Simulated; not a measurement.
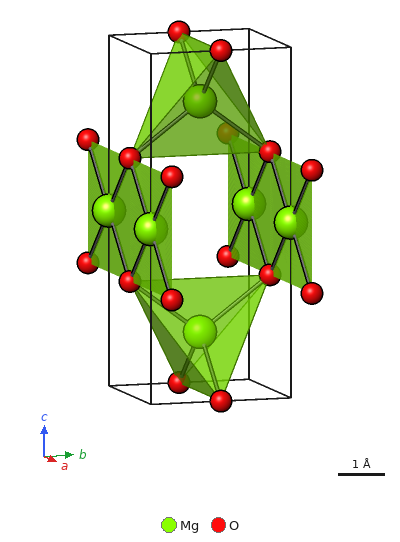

Figure 1. The structure as given in the input (polyhedral view of the cell of the calculation, seen slightly off an axis; polyhedra are completed across the faces of the cell).

# MgO: geometry relaxation

MgO (Pmmm, 6 atoms in the cell), computed with DFT PBE, scalar-relativistic, plane waves, PAW, no spin polarisation.

The structure was made by a generator, so it may or may not be a known phase.

### The program's output
```
Engine: dft, aarch64-unknown-linux-gnu
Pseudopotentials: kind: paw
Pseudopotential: Mg, paw, valence charge 10, recommended cutoff 420 eV (normal), Mg.paw
Pseudopotential: O, paw, valence charge 6, recommended cutoff 420 eV (normal), O.paw
Functional definition: PBE
  parameter kappa = 0.804
  parameter beta = 0.06672455060314922
  exchange = pbe_x(kappa = kappa, mu = beta*pi^2/3)
  correlation = pbe_c(beta = beta)
Crystal: 6 atoms, lattice volume = 74.855 Å³
Basis set: ecut = 420 eV, 1451 PW (Γ), exchange–correlation on 40×48×108 points (8 copies of the dense FFT grid, shifted against one another)
Bands: 30, of which v1, the nominal top of the filled ones, is band 24 counted from 1 (23 counted from 0)
Symmetry: 8 space group operations
Space group: Pmmm (ITA 47), of the structure as read, at distance tolerance 4.2e-5 Å
k-points: 90 of 320
Non-local potential: Mg, projectors of the file, l = 0: 3, l = 1: 2, l = 2: 1
Non-local potential: O, projectors of the file, l = 0: 2, l = 1: 2, l = 2: 1
PAW form: soft (Blöchl's): semilocal exchange-correlation on the pseudo side does not see the compensation charge
PAW one-centre angular grid: Mg, 110 points (default); XC on 64 Gauss nodes
PAW one-centre angular grid: O, 110 points (default); XC on 64 Gauss nodes
Initial density: superposition of atomic densities (neutral atoms: chi_scale 0, normalization atom), corrected by the library's trained network
Initial wavefunctions: pseudopotential atomic-orbital guess
Functional: x = pbe(κ = 0.804, μ = 0.2195149727645171), c = pbe(β = 0.06672455060314922)
SCF iter   1: F=—  HF=-7480.537576 eV  |F-HF|=—  |Δ(HF+E_count)|=         —  Δρ=2.84e-3  dr2=8.56e-3  ethr=1.77e-3  ⟨swp⟩=6.2  Hψ=12025  notcnv=0
preconditioner: auto → Resta (q_TF=auto, 2.534 Å⁻¹)  ε∞=3.5  [insulator: Δε(μ)=1.411 eV  Ē_g=13.377 eV  σ=0.020 eV  W_gap=1.00  n_scr=22 (ndim 8)  ℏωp=21.0 eV  f_vac=0.032  D(μ)=0.00/eV (n_scr^D=0)  ε∞_Penn≈3.5]
SCF iter   2: F=—  HF=-7480.535496 eV  |F-HF|=—  |Δ(HF+E_count)|=   2.08e-3  Δρ=1.32e-3  dr2=1.76e-3  ethr=1.78e-5  ⟨swp⟩=2.0  Hψ=5227  notcnv=0  defer=133
SCF iter   3: F=—  HF=-7480.535251 eV  |F-HF|=—  |Δ(HF+E_count)|=   2.45e-4  Δρ=5.80e-4  dr2=6.30e-4  ethr=3.66e-6  ⟨swp⟩=2.0  Hψ=3689  notcnv=0  defer=133
SCF iter   4: F=—  HF=-7480.535160 eV  |F-HF|=—  |Δ(HF+E_count)|=   9.06e-5  Δρ=2.02e-4  dr2=3.40e-5  ethr=1.31e-6  ⟨swp⟩=2.0  Hψ=3772  notcnv=0  defer=133
SCF iter   5: F=—  HF=-7480.535174 eV  |F-HF|=—  |Δ(HF+E_count)|=   1.34e-5  Δρ=1.39e-4  dr2=1.17e-5  ethr=7.09e-8  ⟨swp⟩=2.3  Hψ=4087  notcnv=0  defer=133
SCF iter   6: F=—  HF=-7480.535172 eV  |F-HF|=—  |Δ(HF+E_count)|=   1.52e-6  Δρ=2.87e-5  dr2=5.85e-7  ethr=2.44e-8  ⟨swp⟩=2.0  Hψ=3450  notcnv=0  defer=133
SCF iter   7: F=-7480.535172 eV  HF=-7480.535172 eV  |F-HF|=3.70e-8  |Δ(HF+E_count)|=   8.68e-8  Δρ=9.47e-6  dr2=8.52e-8  ethr=2.08e-10  ⟨swp⟩=12.6  Hψ=19797  notcnv=0
SCF 1 converged in 7 iterations: F = -7480.535172 eV  dr2 = 8.52e-8
  greatest PAW one-centre occupation: 1.000 electrons in one spin orbital (limit 2), on the Mg atom at site 2 (counted from 0), in its partial waves of l = 1
relax step   1: F+E_penalty+E_count = -7480.53517244 eV  Δ(F+E_penalty+E_count) = +0.000e0 eV  max|allowed force component| = 5.776e-3 eV/Å  Δτ_max = 0.0000 Å  P = +0.166 GPa  Ω = 74.855 Å³  (7 SCF iters, dr2 threshold 1.00e-7 eV, accepted)
Crystal: 6 atoms, lattice volume = 74.910 Å³
Basis set: ecut = 420 eV, 1459 PW (Γ), exchange–correlation on 40×48×108 points (8 copies of the dense FFT grid, shifted against one another)
Initial density: handed on by an earlier stage of this run
Initial wavefunctions: those handed on with the density
iter 1 solved again at ethr=1.12e-8 eV; its pass at ethr=3.10e-3 eV (dr2=5.37e-6 eV) is discarded
SCF iter   1: F=—  HF=-7480.535050 eV  |F-HF|=—  |Δ(HF+E_count)|=         —  Δρ=7.83e-5  dr2=4.54e-6  ethr=1.12e-8  ⟨swp⟩=2.1  Hψ=12404  notcnv=0
preconditioner: auto → Resta (q_TF=auto, 2.533 Å⁻¹)  ε∞=3.5  [insulator: Δε(μ)=1.279 eV  Ē_g=13.381 eV  σ=0.020 eV  W_gap=1.00  n_scr=22 (ndim 8)  ℏωp=21.0 eV  f_vac=0.031  D(μ)=0.00/eV (n_scr^D=0)  ε∞_Penn≈3.5]
SCF iter   2: F=—  HF=-7480.535060 eV  |F-HF|=—  |Δ(HF+E_count)|=   1.07e-5  Δρ=2.93e-5  dr2=7.00e-7  ethr=9.46e-9  ⟨swp⟩=2.0  Hψ=3734  notcnv=0
SCF iter   3: F=—  HF=-7480.535060 eV  |F-HF|=—  |Δ(HF+E_count)|=   1.82e-9  Δρ=1.64e-5  dr2=2.89e-7  ethr=1.46e-9  ⟨swp⟩=1.4  Hψ=2824  notcnv=0
SCF iter   4: F=-7480.535060 eV  HF=-7480.535060 eV  |F-HF|=2.70e-9  |Δ(HF+E_count)|=   5.48e-8  Δρ=4.97e-6  dr2=1.82e-8  ethr=2.13e-10  ⟨swp⟩=6.7  Hψ=16431  notcnv=0
SCF 2 converged in 4 iterations: F = -7480.535060 eV  dr2 = 1.82e-8
relax step   2: F+E_penalty+E_count = -7480.53506048 eV  Δ(F+E_penalty+E_count) = +1.120e-4 eV  max|allowed force component| = 3.216e-3 eV/Å  Δτ_max = 0.0002 Å  P = +0.087 GPa  Ω = 74.910 Å³  energy of the carried Pulay correction = -1.558e-4 eV  (4 SCF iters, dr2 threshold 1.02e-7 eV, accepted)
Crystal: 6 atoms, lattice volume = 74.968 Å³
Basis set: ecut = 420 eV, 1461 PW (Γ), exchange–correlation on 40×48×108 points (8 copies of the dense FFT grid, shifted against one another)
iter 1 solved again at ethr=1.50e-8 eV; its pass at ethr=3.10e-3 eV (dr2=7.19e-6 eV) is discarded
SCF iter   1: F=—  HF=-7480.534901 eV  |F-HF|=—  |Δ(HF+E_count)|=         —  Δρ=8.72e-5  dr2=5.97e-6  ethr=1.50e-8  ⟨swp⟩=2.4  Hψ=12320  notcnv=0
preconditioner: auto → Resta (q_TF=auto, 2.533 Å⁻¹)  ε∞=3.5  [insulator: Δε(μ)=1.279 eV  Ē_g=13.376 eV  σ=0.020 eV  W_gap=1.00  n_scr=22 (ndim 8)  ℏωp=21.0 eV  f_vac=0.032  D(μ)=0.00/eV (n_scr^D=0)  ε∞_Penn≈3.5]
SCF iter   2: F=—  HF=-7480.534913 eV  |F-HF|=—  |Δ(HF+E_count)|=   1.16e-5  Δρ=3.22e-5  dr2=8.08e-7  ethr=1.24e-8  ⟨swp⟩=2.0  Hψ=3675  notcnv=0
SCF iter   3: F=—  HF=-7480.534913 eV  |F-HF|=—  |Δ(HF+E_count)|=   1.27e-8  Δρ=1.74e-5  dr2=3.39e-7  ethr=1.68e-9  ⟨swp⟩=1.4  Hψ=3239  notcnv=0
SCF iter   4: F=-7480.534913 eV  HF=-7480.534913 eV  |F-HF|=5.24e-9  |Δ(HF+E_count)|=   4.90e-8  Δρ=3.38e-6  dr2=8.89e-9  ethr=5.75e-11  ⟨swp⟩=6.4  Hψ=16432  notcnv=0
SCF 3 converged in 4 iterations: F = -7480.534913 eV  dr2 = 8.89e-9
relax step   3: F+E_penalty+E_count = -7480.53491277 eV  Δ(F+E_penalty+E_count) = +1.477e-4 eV  max|allowed force component| = 9.920e-4 eV/Å  Δτ_max = 0.0002 Å  P = -0.002 GPa  Ω = 74.968 Å³  energy of the carried Pulay correction = -3.195e-4 eV  (4 SCF iters, dr2 threshold 2.76e-8 eV, accepted)
Initial wavefunctions: pseudopotential atomic-orbital guess (no wavefunctions were taken with the density)
iter 1 solved again at ethr=3.52e-8 eV; its pass at ethr=3.10e-3 eV (dr2=1.69e-5 eV) is discarded
SCF iter   1: F=—  HF=-7480.535235 eV  |F-HF|=—  |Δ(HF+E_count)|=         —  Δρ=4.73e-5  dr2=6.50e-8  ethr=3.52e-8  ⟨swp⟩=3.2  Hψ=19556  notcnv=0
preconditioner: auto → Resta (q_TF=auto, 2.533 Å⁻¹)  ε∞=3.5  [insulator: Δε(μ)=1.280 eV  Ē_g=13.376 eV  σ=0.020 eV  W_gap=1.00  n_scr=22 (ndim 8)  ℏωp=21.0 eV  f_vac=0.031  D(μ)=0.00/eV (n_scr^D=0)  ε∞_Penn≈3.5]
SCF iter   2: F=—  HF=-7480.535269 eV  |F-HF|=—  |Δ(HF+E_count)|=   3.44e-5  Δρ=2.38e-5  dr2=2.44e-8  ethr=1.35e-10  ⟨swp⟩=2.0  Hψ=4863  notcnv=0
SCF iter   3: F=—  HF=-7480.535275 eV  |F-HF|=—  |Δ(HF+E_count)|=   5.72e-6  Δρ=9.76e-6  dr2=3.72e-9  ethr=5.09e-11  ⟨swp⟩=2.0  Hψ=3480  notcnv=0
SCF iter   4: F=—  HF=-7480.535276 eV  |F-HF|=—  |Δ(HF+E_count)|=   1.12e-6  Δρ=7.03e-7  dr2=2.22e-10  ethr=7.75e-12  ⟨swp⟩=2.0  Hψ=3741  notcnv=0
SCF iter   5: F=—  HF=-7480.535276 eV  |F-HF|=—  |Δ(HF+E_count)|=   2.50e-9  Δρ=3.21e-7  dr2=7.28e-11  ethr=1.00e-12  ⟨swp⟩=6.0  Hψ=12129  notcnv=0
SCF iter   6: F=-7480.535276 eV  HF=-7480.535276 eV  |F-HF|=3.27e-11  |Δ(HF+E_count)|=  1.78e-10  Δρ=2.88e-7  dr2=4.68e-11  ethr=1.00e-12  ⟨swp⟩=6.0  Hψ=11481  notcnv=0
SCF 4 converged in 6 iterations: F = -7480.535276 eV  dr2 = 4.68e-11
relax step   4: F+E_penalty+E_count = -7480.53527609 eV  Δ(F+E_penalty+E_count) = -3.633e-4 eV  max|allowed force component| = 9.808e-4 eV/Å  Δτ_max = 0.0000 Å  P = +0.006 GPa  Ω = 74.968 Å³  stress off target by 1.23e-2 GPa  SCF on the basis re-selected at this cell (its energy is not comparable with the rows above)  (6 SCF iters)
```

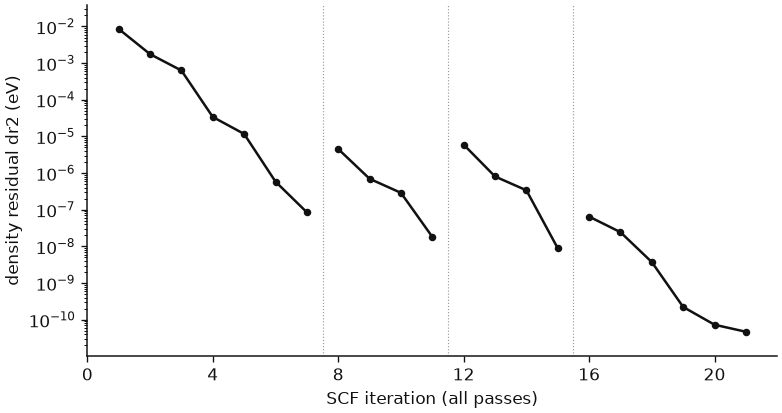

Figure 2. Convergence of the self-consistent field: density residual dr2 against the SCF iteration. The dotted lines part the SCF passes of the relaxation: geometry steps, rejected trials and re-solves on a re-selected basis. The passes take 7, 4, 4 and 6 iterations.

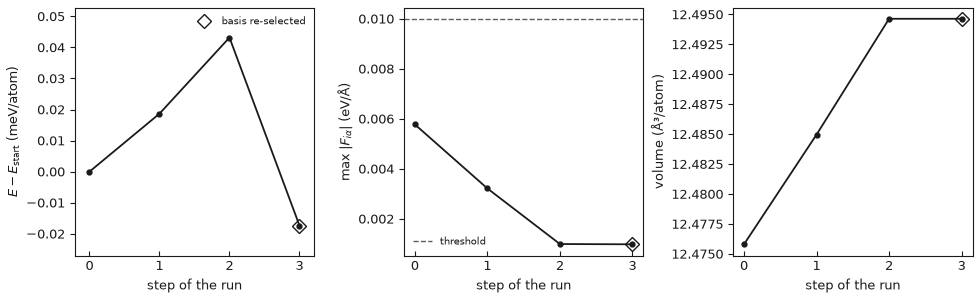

Figure 3. Progress of the relaxation, step by step (the first geometry is step 0 here and step 1 in the log). The atoms keep their places relative to the cell (all moves are under 0.005 Å). The volume changes by +0.2 %, with a 2.978 → 2.979 Å (0.0 %), b 3.232 → 3.234 Å (+0.1 %), c 7.778 → 7.781 Å (0.0 %). The space group stays Pmmm (No. 47). Over 2 geometry steps the energy rises by next to nothing (0.0 meV per atom). The largest force component goes from 0.0058 to 0.00098 eV/Å. The pressure goes from 0.17 to 0.01 GPa. A last SCF at the same geometry on a re-selected plane-wave basis shifts the energy by −0.1 meV per atom.

```
basis re-selected at this cell: Δ(F+E_penalty+E_count) = -3.633e-4 eV, ΔP = +0.008 GPa vs the last step (what re-selecting the basis moved, of the pressure what is left beyond the Pulay correction that the steps carried, after the strain that the cell walked since its last selection, with what the two solves' SCF thresholds leave and, on support functions, any second-order correction that the steps lacked; it is no measure of the basis error at this ecutwfc). This SCF's stress stands 1.23e-2 GPa from its target on what of the cell is left free (relax.cell.stress_tol is 5.00e-2 GPa) and its largest allowed force component is 9.81e-4 eV/Å (relax.f_tol is 1.00e-2 eV/Å): within both
SCF converged after 6 iterations
Free energy (F): -7480.535276 eV
Harris-Foulkes:  -7480.535276 eV  (|F-HF|=3.27e-11)
Internal energy: -7480.535276 eV  (E = F + TS)
E sigma→0 (E₀):  -7480.535276 eV
Fermi energy:    6.169166 eV
--- Per-component energies (eV) ---
  E_band       = -1032.144344
  E_kinetic    = 759.729763
  E_local      = -5746.374047  (includes V_loc(G=0)·N_el)
  E_nonlocal   = 429.089279
  E_hartree    = 2056.431167
  E_xc         = -312.602730
  E_vxc        = -400.230582  (∫ρ·V_xc dr)
  E_paw        = -1349.769856  (= ΣΔE_a)
  E_vpaw       = -187.228586  (= ΣTr[D̂ρ^β])
  E_aug_tail   = 0.007413  (compensation charges beyond the density's cutoff)
  E_ewald      = -3317.046265
  E_smearing   = -0.000000  (= −TS)
  E_closure    = 0.000000  (closes the sum)
  Σ components = -7480.535276   (vs F -7480.535276, Δ=0.00e0)
--- Forces (eV/Å), atoms counted from 1 ---
  atom   1  Mg    -0.00000000    -0.00000000     0.00098083
  atom   2  Mg     0.00000000     0.00000000    -0.00098083
  atom   3  Mg    -0.00000000     0.00000000     0.00000000
  atom   4  O     -0.00000000     0.00000000    -0.00051208
  atom   5  O      0.00000000     0.00000000     0.00000000
  atom   6  O      0.00000000    -0.00000000     0.00051208
  max |Σ_I F_I| component: 1.26e-29 eV/Å
--- Stress (GPa, compression-positive) ---
       -0.006322       0.000000      -0.000000
        0.000000       0.011951      -0.000000
       -0.000000      -0.000000       0.012286
  P = ⅓ Tr σ = 0.0060 GPa (0.060 kbar)
--- Band table (eV; the first three rows and the last of 90) ---
  k-point 0: bands = ["-68.1145", "-67.4745", "-67.4685", "-35.0467", "-34.7939", "-34.7597", "-34.2631", "-34.2387", "-34.2297", "-34.2105", "-34.2046", "-34.1971", "-11.5775", "-11.0464", "-10.7049", "1.5411", "2.1729", "3.5897", "3.8902", "4.2697", "4.3828", "4.5187", "4.5346", "5.1734", "6.8088", "10.5016", "10.5376", "13.7070", "16.1677", "17.6435"]
  k-point 1: bands = ["-68.1145", "-67.4745", "-67.4685", "-35.0467", "-34.7939", "-34.7597", "-34.2629", "-34.2387", "-34.2297", "-34.2105", "-34.2046", "-34.1973", "-11.5485", "-11.1219", "-10.6574", "1.3506", "2.5568", "3.5984", "3.8780", "4.0444", "4.2798", "4.4671", "4.5762", "5.1775", "7.1203", "9.6960", "11.1435", "13.9291", "16.2040", "17.5856"]
  k-point 2: bands = ["-68.1145", "-67.4745", "-67.4685", "-35.0467", "-34.7939", "-34.7597", "-34.2628", "-34.2387", "-34.2297", "-34.2105", "-34.2046", "-34.1974", "-11.5109", "-11.1954", "-10.6203", "1.2309", "3.0657", "3.5351", "3.6081", "3.8652", "4.2926", "4.4362", "4.5947", "5.1816", "7.4755", "9.2004", "11.3898", "14.0988", "16.5193", "17.1526"]
  k-point 89: bands = ["-68.1108", "-67.4708", "-67.4647", "-35.0576", "-34.8056", "-34.7837", "-34.2822", "-34.2691", "-34.2518", "-34.2272", "-34.2210", "-34.1898", "-10.7868", "-10.5433", "-10.1802", "1.9887", "2.1756", "2.2846", "2.6041", "2.7986", "3.1104", "3.5298", "4.1306", "4.3688", "9.0984", "11.1093", "12.2706", "14.1500", "15.4089", "16.1842"]
--- Relaxed structure (3 steps of the walk, 3 accepted, 1 SCFs on fresh bases) ---
  F+E_penalty+E_count = -7480.53527609 eV   max|allowed force component| = 9.808e-4 eV/Å   (the final SCF, on the basis selected at the relaxed cell)
  cell:  # Å, volume = 74.9678 Å³
    - [2.9791937087229527, -2.1774481661768772e-33, 5.379827988698729e-34]
    - [-2.3630048321081257e-33, 3.2338018323711153, -4.6152438127111837e-35]
    - [1.382828622184607e-33, -1.1107057206302065e-34, 7.78148952539742]
  atoms:
    - { symbol: Mg, position: [0.5000000000000001, 0.5000000000000001, 0.17091090293624447] }
    - { symbol: Mg, position: [0.5000000000000001, 0.5000000000000001, 0.8290890970637557] }
    - { symbol: Mg, position: [3.992236483946845e-35, -2.6727647100921956e-51, 0.5000000000000001] }
    - { symbol: O, position: [0.5000000000000001, -4.810976478165952e-50, 0.3243058922981447] }
    - { symbol: O, position: [-1.1723296774097354e-35, 0.5000000000000001, 5.8083215483853665e-22] }
    - { symbol: O, position: [0.5000000000000001, -4.810976478165952e-50, 0.6756941077018553] }
```

### Trajectory as extended XYZ (Å, eV, eV/Å), 4 frames, from step=1 to step=4
```
6
Lattice="2.9780 0.0000 0.0000 0.0000 3.2318 0.0000 0.0000 0.0000 7.7777" Properties=species:S:1:pos:R:3:forces:R:3 step=1 energy=-7480.53517 pressure_GPa=0.17
Mg    1.4890    1.6159    1.3296    0.0000   0.0000  -0.0058
Mg    1.4890    1.6159    6.4481    0.0000   0.0000   0.0058
Mg    0.0000    0.0000    3.8888    0.0000   0.0000   0.0000
O     1.4890    0.0000    2.5224    0.0000   0.0000   0.0015
O     0.0000    1.6159    0.0000    0.0000   0.0000   0.0000
O     1.4890    0.0000    5.2553    0.0000   0.0000  -0.0015
6
Lattice="2.9784 0.0000 0.0000 0.0000 3.2330 0.0000 0.0000 0.0000 7.7794" Properties=species:S:1:pos:R:3:forces:R:3 step=2 energy=-7480.53506 pressure_GPa=0.09
Mg    1.4892    1.6165    1.3298    0.0000   0.0000  -0.0032
Mg    1.4892    1.6165    6.4497    0.0000   0.0000   0.0032
Mg    0.0000    0.0000    3.8897    0.0000   0.0000   0.0000
O     1.4892    0.0000    2.5228    0.0000   0.0000   0.0025
O     0.0000    1.6165    0.0000    0.0000   0.0000   0.0000
O     1.4892    0.0000    5.2567    0.0000   0.0000  -0.0025
6
Lattice="2.9792 0.0000 0.0000 0.0000 3.2338 0.0000 0.0000 0.0000 7.7815" Properties=species:S:1:pos:R:3:forces:R:3 step=3 energy=-7480.53491 pressure_GPa=-0.00
Mg    1.4896    1.6169    1.3299    0.0000   0.0000   0.0010
Mg    1.4896    1.6169    6.4515    0.0000   0.0000  -0.0010
Mg    0.0000    0.0000    3.8907    0.0000   0.0000   0.0000
O     1.4896    0.0000    2.5236    0.0000   0.0000  -0.0005
O     0.0000    1.6169    0.0000    0.0000   0.0000   0.0000
O     1.4896    0.0000    5.2579    0.0000   0.0000   0.0005
6
Lattice="2.9792 0.0000 0.0000 0.0000 3.2338 0.0000 0.0000 0.0000 7.7815" Properties=species:S:1:pos:R:3:forces:R:3 step=4 energy=-7480.53528 pressure_GPa=0.01
Mg    1.4896    1.6169    1.3299    0.0000   0.0000   0.0010
Mg    1.4896    1.6169    6.4515    0.0000   0.0000  -0.0010
Mg    0.0000    0.0000    3.8907    0.0000   0.0000   0.0000
O     1.4896    0.0000    2.5236    0.0000   0.0000  -0.0005
O     0.0000    1.6169    0.0000    0.0000   0.0000   0.0000
O     1.4896    0.0000    5.2579    0.0000   0.0000   0.0005
```

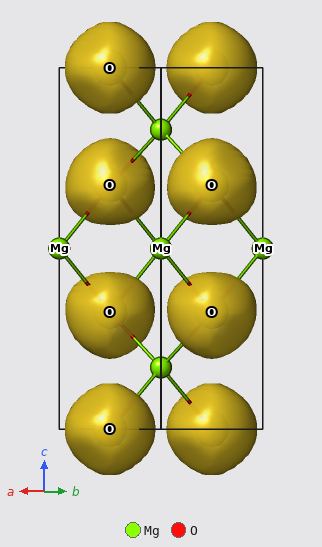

Figure 4. Isosurface of the electron localisation function at 0.7 (yellow), seen along [110]. Core shells and regions of very low density are left out. Sticks mark near contacts. The outline is the cell set on symmetry axes. Along the contacts the grid gives the following. Mg–O (2.00 Å): the ELF is about 0.35 at the midpoint. The plotted fields are those of the smooth pseudo-waves, so they aren't physical inside the PAW spheres.

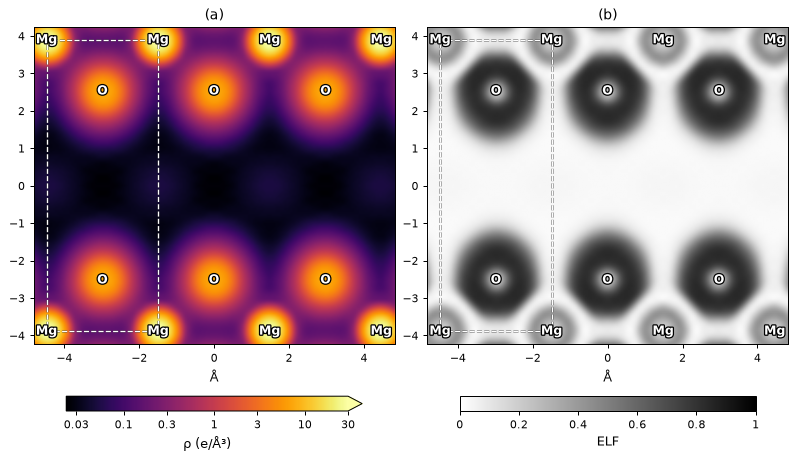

Figure 5. (a) valence pseudo-density; (b) electron localisation function on the (010) plane of the conventional cell. Atoms in the plane: Mg and O. Mg–O (2.02 Å): ρ is about 0.41 e/Å³ halfway; the ELF is about 0.35 at the midpoint. Away from the nuclei the density in this plane falls to 0.02 e/Å³ at its lowest.

The run was set up as follows.

### The input
```yaml
crystal:
  lattice:
    - [2.9780174376, 0.0, 0.0]
    - [0.0, 3.2317966069, 0.0]
    - [0.0, 0.0, 7.7776497296]
  atoms:
    - { symbol: Mg, position: [0.5, 0.5, 0.1709481063] }
    - { symbol: Mg, position: [0.5, 0.5, 0.8290518937] }
    - { symbol: Mg, position: [0.0, 0.0, 0.5] }
    - { symbol: O, position: [0.5, 0.0, 0.3243095296] }
    - { symbol: O, position: [0.0, 0.5, 0.0] }
    - { symbol: O, position: [0.5, 0.0, 0.6756904704] }
basis:
  ecutwfc: 420
kpoints:
  mp_grid: { grid: [10, 8, 4] }
hamiltonian:
  xc: pbe
scf:
  occupations: { method: gaussian, width: 0.02 }
output:
  forces: true
  stress: true
  eigenvalues: true
  write_density: true
  write_potential: true
  elf: true
  volumetric_format: npy
relax:
  adjacent_minimum: "off"
  f_tol: 0.01
  max_steps: 80
  cell: { stress_tol: 0.05 }
```

Launch command:
```bash
dft run input.yaml --threads 1 --pin off --max-ram 2560MiB --backend cpu --events-out ev --progress --plain --runs-dir out
```

### Results in brief

| quantity | value |
| --- | --- |
| outcome | converged |
| space group (tolerance 0.01 Å) | Pmmm (47) |
| electrons treated | 48 |
| free energy | −7480.5353 eV |
| Fermi energy | 6.169 eV |
| gap on the k-point mesh | 1.28 eV |
| pressure | 0.01 GPa |
| final volume | 74.97 Å³ |
| largest force (length of the vector) at the end | 0.001 eV/Å |
| final cell | a = 2.979 Å, b = 3.234 Å, c = 7.781 Å, α = 90.00°, β = 90.00°, γ = 90.00° |
| hardware | 1 thread of Arm Neoverse V2, 24 GiB of memory available, shared host |
| wall time | 31 s |
| peak memory | 0.42 GiB |
